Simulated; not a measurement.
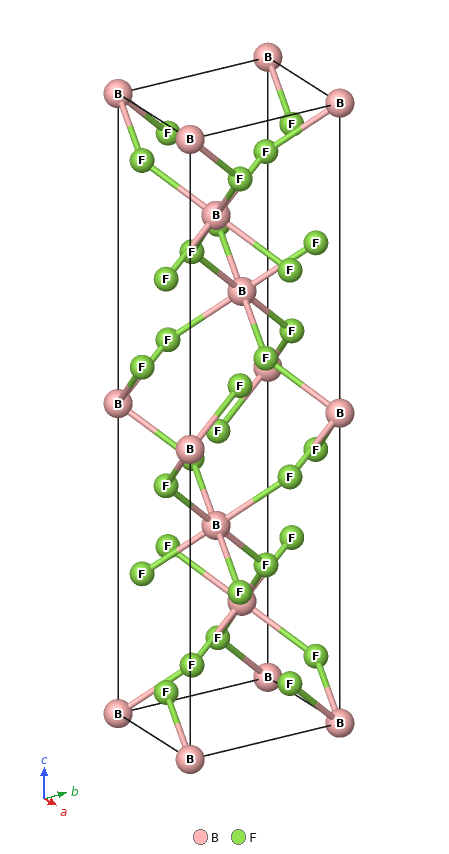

The image is a ball-and-stick drawing of a crystal, viewed slightly off an axis. The lines enclose the conventional unit cell; boundary atoms appear with their images. Cell: a = 4.58 Å, b = 4.58 Å, c = 12.84 Å, α = 90.00°, β = 90.00°, γ = 120.00°.

The structure is a generated cell, made by putting these elements into a known structure type (the compound may or may not exist in this form); no relaxation was done. It went into a calculation with the program.

What is this?

Chemical formula BF3. Space group R-3c (No. 167), lattice rhombohedral (trigonal R). Atoms per cell: 24 (6 B, 18 F). B is linked to six F in an octahedral arrangement at about 1.9 Å. F is coordinated by two B in a bent arrangement at about 1.9 Å. The bonds build a three-dimensional framework.

The calculation used DFT, PAW plane waves, r2SCAN, with E_cut = 500 eV, k-points about 0.24 Å⁻¹ apart, Fermi-Dirac smearing of 0.029 eV, no spin polarisation.

What is the electronic character?

An insulator at this level, with a gap of 3.58 eV on the k-mesh.

Give the Bader charge of each element.

B +2.10 e; F -0.70 e.

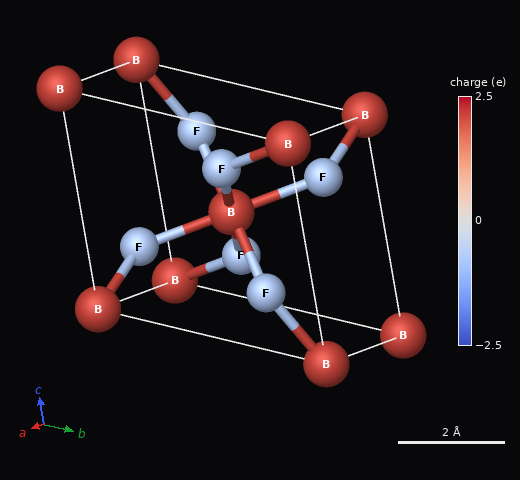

The atoms coloured by those charges. The run's cell of 8 atoms is drawn, so axes and origin can differ from the first picture.

Can this geometry be taken as optimised?

No. The largest force is 2.36 eV/Å, on F. The pressure is -40.5 GPa, so the cell would contract.

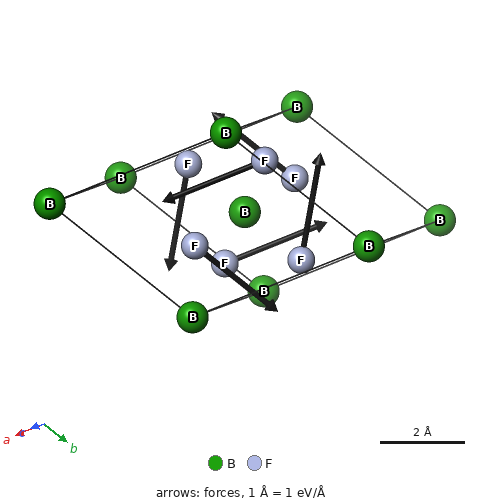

The forces as arrows. The run's cell of 8 atoms is drawn, so axes and origin can differ from the first picture.

The run behind this (8 atoms in its input) needed 62 s of wall time on one thread (processor not recorded). The program was a development build.
